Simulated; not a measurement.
MgSe: band-structure calculation

- system: MgSe (Fm-3m, 2 atoms in the cell)
- method: DFT, r2SCAN+rVV10, plane waves, PAW, no spin polarisation

The structure was built on a prototype by a generator. The geometry comes from this level: r2scan-rvv10.

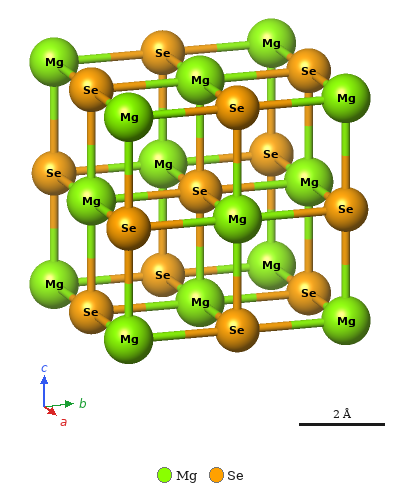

*The structure as given in the input (ball-and-stick view of the cell 4 times as large as that of the calculation, set on its symmetry axes, seen slightly off an axis).*

Near neighbours in the crystal (not all of them lie inside the picture): Mg has 6 Se at 2.73 Å; Se has 6 Mg at 2.73 Å.

Key numbers:

```csv
quantity,value
outcome,converged
space group (tolerance 0.01 Å),Fm-3m (225)
electrons treated,26
free energy,−7405.7447 eV
Fermi energy,8.720 eV
gap on the k-point mesh,2.47 eV
pressure,−0.04 GPa
largest force (length of the vector),under 0.001 eV/Å
hardware,"2 threads of Intel Xeon (Sapphire Rapids), 64 GiB of memory available, shared host"
wall time,2.9 s (CPU time 5.5 s)
peak memory,0.54 GiB
```

Input file:
```yaml
crystal:
  lattice:
    - [0.0, 2.7276328182, 2.7276328182]
    - [2.7276328182, 0.0, 2.7276328182]
    - [2.7276328182, 2.7276328182, 0.0]
  atoms:
    - { symbol: Mg, position: [0.0, 0.0, 0.0] }
    - { symbol: Se, position: [0.5, 0.5, 0.5] }
kpoints:
  mp_grid: { grid: [10, 10, 10] }
  band_path:
    path:
      - [0.0, 0.0, 0.0]
      - [0.5, 0.0, 0.5]
      - [0.625, 0.25, 0.625]
      - [0.375, 0.375, 0.75]
      - [0.5, 0.5, 0.5]
      - [0.5, 0.25, 0.75]
    npoints: 1
hamiltonian:
  xc: r2scan
  dispersion: rvv10
scf:
  occupations: { method: fermi_dirac, width: 0.03 }
  n_extra_bands: 4
output:
  forces: true
  stress: true
  eigenvalues: true
```

Launch command:
```bash
dft run input.yaml --threads 2 --pin off --max-ram 2211MiB --backend cpu --events-out ev --progress --plain --runs-dir out
```

What the program printed:
```
scf.n_extra_bands = 4 over 13 filled bands (N_el = 26.0): the run solves 17 bands
Engine: dft, x86_64-unknown-linux-gnu
Pseudopotentials: kind: paw
Pseudopotential: Mg, paw, valence charge 10, recommended cutoff 500 eV (meta_gga), Mg.paw
Pseudopotential: Se, paw, valence charge 16, recommended cutoff 500 eV (meta_gga), Se.paw
Functional definition: r2SCAN+rVV10
  parameter k0 = 0.174
  parameter k1 = 0.065
  parameter a1 = 4.9479
  exchange = r2scan_x(k0 = k0, k1 = k1, a1 = a1)
  correlation = r2scan_c + rvv10(11.95, 0.0093)
Crystal: 2 atoms, lattice volume = 40.587 Å³
Basis set: ecut = 500 eV, 965 PW (Γ), exchange–correlation on 128×128×128 points (64 copies of the dense FFT grid, shifted against one another)
Bands: 17, of which v1, the nominal top of the filled ones, is band 13 counted from 1 (12 counted from 0)
Symmetry: 48 space group operations
Space group: Fm-3m (ITA 225), of the structure as read, at distance tolerance 3.4e-5 Å
k-points: 47 of 1000
Non-local potential: Mg, projectors of the file, l = 0: 3, l = 1: 2, l = 2: 1
Non-local potential: Se, projectors of the file, l = 0: 2, l = 1: 2, l = 2: 3, l = 3: 1
PAW form: soft (Blöchl's): semilocal exchange-correlation on the pseudo side does not see the compensation charge
rVV10 density: all electrons in the spheres
PAW frozen core: Mg, regenerated for the run's functional (the file was generated under x = pbe(κ = 0.804, μ = 0.2195149727645171), c = pbe(β = 0.06672455060314922))
PAW frozen core: Se, regenerated for the run's functional (the file was generated under x = pbe(κ = 0.804, μ = 0.2195149727645171), c = pbe(β = 0.06672455060314922))
PAW one-centre angular grid: Mg, 302 points (default); XC on 224 Gauss nodes
PAW one-centre angular grid: Se, 590 points (default); XC on 160 Gauss nodes
Initial density: superposition of atomic densities (neutral atoms: chi_scale 0, normalization atom), corrected by the library's trained network
Initial wavefunctions: pseudopotential atomic-orbital guess
Functional: x = r2scan, c = r2scan + rvv10(b = 11.95, C = 0.0093); τ floored in thin density (d = 2e-4 eV/Å³)
SCF iter   1: F=—  HF=-7405.702418 eV  |F-HF|=—  |Δ(HF+E_count)|=         —  Δρ=6.12e-3  dr2=8.88e-3  dr2_τ=7.04e-3  ethr=1.77e-3  ⟨swp⟩=5.9  Hψ=3941  notcnv=0
preconditioner: auto → none  [insulator: Δε(μ)=2.437 eV  Ē_g=12.112 eV  σ=0.030 eV  W_gap=1.00  n_scr=14 (ndim 8)  ℏωp=16.5 eV  f_vac=0.000  D(μ)=0.00/eV (n_scr^D=0)  ε∞_Penn≈2.9]
SCF iter   2: F=—  HF=-7405.743992 eV  |F-HF|=—  |Δ(HF+E_count)|=   4.16e-2  Δρ=2.29e-3  dr2=1.53e-3  dr2_τ=7.37e-5  ethr=3.42e-5  ⟨swp⟩=2.1  Hψ=1981  notcnv=0
SCF iter   3: F=—  HF=-7405.744651 eV  |F-HF|=—  |Δ(HF+E_count)|=   6.59e-4  Δρ=5.57e-4  dr2=7.64e-5  dr2_τ=4.65e-6  ethr=5.87e-6  ⟨swp⟩=3.0  Hψ=1598  notcnv=0
SCF iter   4: F=—  HF=-7405.744704 eV  |F-HF|=—  |Δ(HF+E_count)|=   5.38e-5  Δρ=1.09e-4  dr2=2.84e-6  dr2_τ=1.01e-7  ethr=2.94e-7  ⟨swp⟩=2.8  Hψ=1322  notcnv=0
SCF iter   5: F=—  HF=-7405.744706 eV  |F-HF|=—  |Δ(HF+E_count)|=   1.75e-6  Δρ=1.64e-5  dr2=1.93e-7  dr2_τ=8.58e-9  ethr=1.09e-8  ⟨swp⟩=2.0  Hψ=1015  notcnv=0
SCF iter   6: F=-7405.744706 eV  HF=-7405.744706 eV  |F-HF|=7.34e-9  |Δ(HF+E_count)|=   5.06e-8  Δρ=4.72e-6  dr2=5.82e-9  dr2_τ=3.62e-10  ethr=3.85e-10  ⟨swp⟩=5.0  Hψ=3227  notcnv=0
SCF 1 converged in 6 iterations: F = -7405.744706 eV  dr2 = 5.82e-9
  greatest PAW one-centre occupation: 1.000 electrons in one spin orbital (limit 2), on the Mg atom at site 0 (counted from 0), in its partial waves of l = 0
NSCF: frozen V_eff on 6 k-points
SCF converged after 6 iterations
Free energy (F): -7405.744706 eV
Harris-Foulkes:  -7405.744706 eV  (|F-HF|=7.34e-9)
Internal energy: -7405.744706 eV  (E = F + TS)
E sigma→0 (E₀):  -7405.744706 eV
Fermi energy:    8.719710 eV
--- Per-component energies (eV) ---
  E_band       = -728.292502
  E_kinetic    = 196.958126
  E_local      = -3828.814030  (includes V_loc(G=0)·N_el)
  E_nonlocal   = -500.844141
  E_hartree    = 1689.884026
  E_xc         = -125.566069
  E_vxc        = -146.710227  (∫ρ·V_xc dr)
  E_paw        = -2221.159437  (= ΣΔE_a)
  E_vpaw       = 163.668213  (= ΣTr[D̂ρ^β])
  E_aug_tail   = -0.000213  (compensation charges beyond the density's cutoff)
  E_vtau       = 7.683651  (kinetic-family band-sum trace: ∫τ·v_τ [+ j·A + Jᵃ·Aᵃ] dr)
  E_ewald      = -2614.411991
  E_core_change = -1.790978  (= ΣΔE_core)
  E_smearing   = -0.000000  (= −TS)
  E_closure    = -0.000000  (closes the sum)
  Σ components = -7405.744706   (vs F -7405.744706, Δ=0.00e0)
--- Forces (eV/Å), atoms counted from 1 ---
  atom   1  Mg    -0.00000000     0.00000000    -0.00000000
  atom   2  Se     0.00000000    -0.00000000    -0.00000000
  max |Σ_I F_I| component: 8.38e-31 eV/Å
--- Stress (GPa, compression-positive) ---
       -0.041423       0.000000      -0.000000
       -0.000000      -0.041423       0.000000
       -0.000000       0.000000      -0.041423
  P = ⅓ Tr σ = -0.0414 GPa (-0.414 kbar)
--- Band table (eV; the first three rows and the last of 47) ---
  k-point 0: bands = ["-70.6919", "-39.3855", "-39.3855", "-39.3780", "-39.3780", "-39.3780", "-35.7915", "-35.7915", "-35.7915", "-5.9099", "7.4735", "7.4735", "7.4735", "10.9447", "15.4709", "15.4709", "15.4709"]
  k-point 1: bands = ["-70.6919", "-39.3855", "-39.3855", "-39.3780", "-39.3780", "-39.3780", "-35.7919", "-35.7915", "-35.7915", "-5.8206", "6.6697", "7.4040", "7.4040", "11.6001", "15.2345", "15.6574", "15.6574"]
  k-point 2: bands = ["-70.6919", "-39.3856", "-39.3856", "-39.3780", "-39.3779", "-39.3779", "-35.7927", "-35.7915", "-35.7915", "-5.5700", "5.2151", "7.2352", "7.2352", "12.2906", "15.4793", "15.5161", "15.5161"]
  k-point 46: bands = ["-70.6918", "-39.3856", "-39.3854", "-39.3779", "-39.3776", "-39.3772", "-35.7940", "-35.7935", "-35.7926", "-4.3790", "3.7816", "4.4968", "5.0140", "12.2136", "14.5456", "15.7362", "16.9169"]
```

File bands.tsv:
```
# k_distance	band_0	band_1	band_2	band_3	band_4	band_5	band_6	band_7	band_8	band_9	band_10	band_11	band_12	band_13	band_14	band_15	band_16
# fermi_ev = 8.719710
# lock_threshold_ev = 1e-6
# [0, 0, 0] at k_distance = 0.000000
# [0.5, 0, 0.5] at k_distance = 1.151765
# [0.625, 0.25, 0.625] at k_distance = 1.558976
# [0.375, 0.375, 0.75] at k_distance = 2.264285
# [0.5, 0.5, 0.5] at k_distance = 2.969594
# [0.5, 0.25, 0.75] at k_distance = 3.784015
# levels_relative_to = fermi_ev
# free_energy_ev = -7405.744706
# largest_residual_norms_ev = 5.153e-4 2.509e-4 6.482e-4 4.174e-4 4.939e-4 8.965e-4 7.135e-4 1.002e-3 1.397e-3 1.271e-3 1.151e-3 1.194e-3 9.623e-4 7.296e-4 7.501e-4 1.076e-3 1.915e-3
0.000000	-79.411629	-48.105229	-48.105229	-48.097749	-48.097749	-48.097749	-44.511228	-44.511228	-44.511228	-14.629649	-1.246211	-1.246211	-1.246211	2.224992	6.751150	6.751150	6.751150
1.151765	-79.411493	-48.105454	-48.104870	-48.097979	-48.096939	-48.096939	-44.514340	-44.512556	-44.512556	-13.131515	-5.571009	-3.066590	-3.066590	1.222089	3.240148	11.566347	12.036312
1.558976	-79.411487	-48.105392	-48.105137	-48.097716	-48.097125	-48.097052	-44.513817	-44.513208	-44.512030	-13.135143	-5.069267	-4.581263	-2.713706	2.433091	5.644225	8.433261	9.425618
2.264285	-79.411487	-48.105392	-48.105137	-48.097716	-48.097125	-48.097052	-44.513817	-44.513208	-44.512030	-13.135143	-5.069267	-4.581263	-2.713706	2.433091	5.644224	8.433261	9.425618
2.969594	-79.411546	-48.105495	-48.105495	-48.097557	-48.097324	-48.097324	-44.514759	-44.511225	-44.511225	-13.465142	-6.223129	-1.859403	-1.859403	3.241835	5.463606	5.463606	8.416588
3.784015	-79.411493	-48.105308	-48.105215	-48.097464	-48.097464	-48.096938	-44.513438	-44.513438	-44.512304	-13.095227	-4.603803	-4.603803	-3.760404	3.925963	6.481733	6.974792	6.974792
```

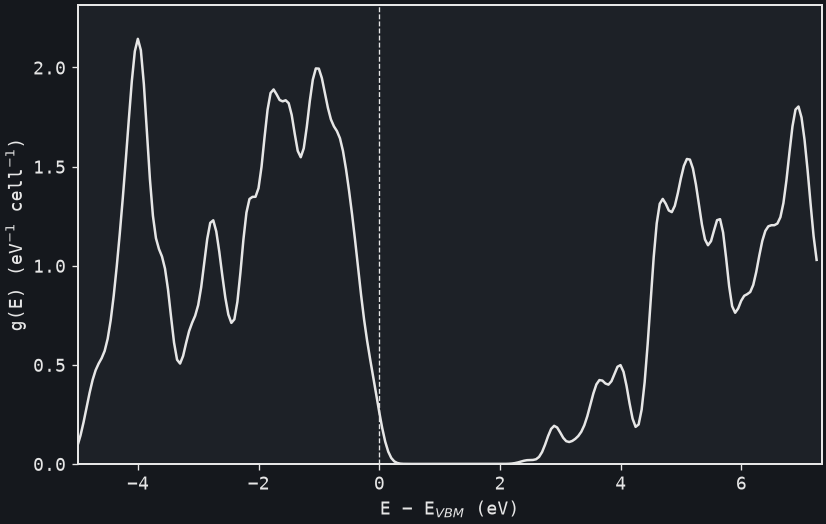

*Density of states (the curve is built from the levels of the k mesh with Gaussians 0.3 eV wide, which also blur the band edges), with energies from the valence-band top.*

There is a gap of 2.47 eV on the k-point mesh. Small ripples come from the finite k-point mesh.
